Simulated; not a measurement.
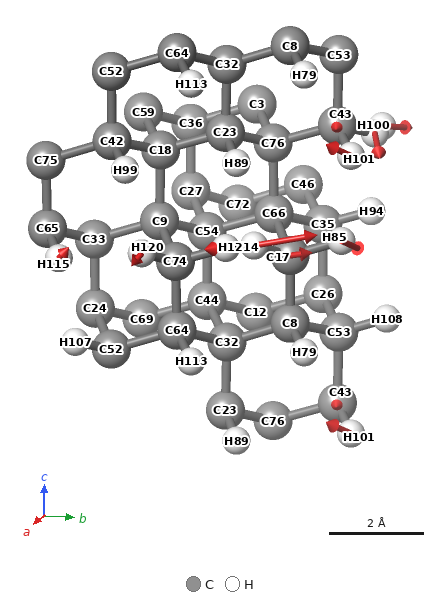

A relaxation of a wire of composition C$_{76}$H$_{46}$. The starting structure is drawn; red arrows show the displacements, 2 times their true length.

The picture is a ball-and-stick view of the atoms within 5.0 Å of the atom that moves most (axes of the cell of the calculation, with the vacuum cut short (origin shifted)), seen slightly off an axis.

Method: DFT, PBEsol, PAW, plane waves. Settings: plane-wave cutoff 420 eV; k-point mesh 1 × 1 × 3; no spin polarisation; atoms relaxed in a fixed cell; force threshold 0.03 eV/Å; at most 80 steps.

**Which element moves most?**

Hydrogen: up to 0.70 Å, against 0.27 Å for carbon.

**Describe the change and its energy.**

An H atom moves most relative to the centre of the atoms: 0.70 Å. By element the largest moves are H 0.70 Å, C 0.27 Å. The lattice vectors keep their values. Some distances before and after: H–H 0.667 → 1.634 Å, H–H 0.631 → 1.554 Å, C–H 1.221 → 1.107 Å, C–H 1.201 → 1.093 Å. Near contacts open, among them: H–H (0.63 → 1.55 Å), H–H (0.67 → 1.63 Å). Among the angles between lasting bonds that change: C–C–C 107.5° → 115.5°, C–C–H 107.9° → 114.5°, C–C–H 107.1° → 113.7°. The energy falls by 25.317 eV per cell of the calculation in 5 geometry steps. Largest force component: 12 eV/Å at the start, 0.021 eV/Å at the end. Cost: 7.5 s on 1 × NVIDIA GB200 with 8 threads of Arm Neoverse-V2, peak memory 2.4 GiB.
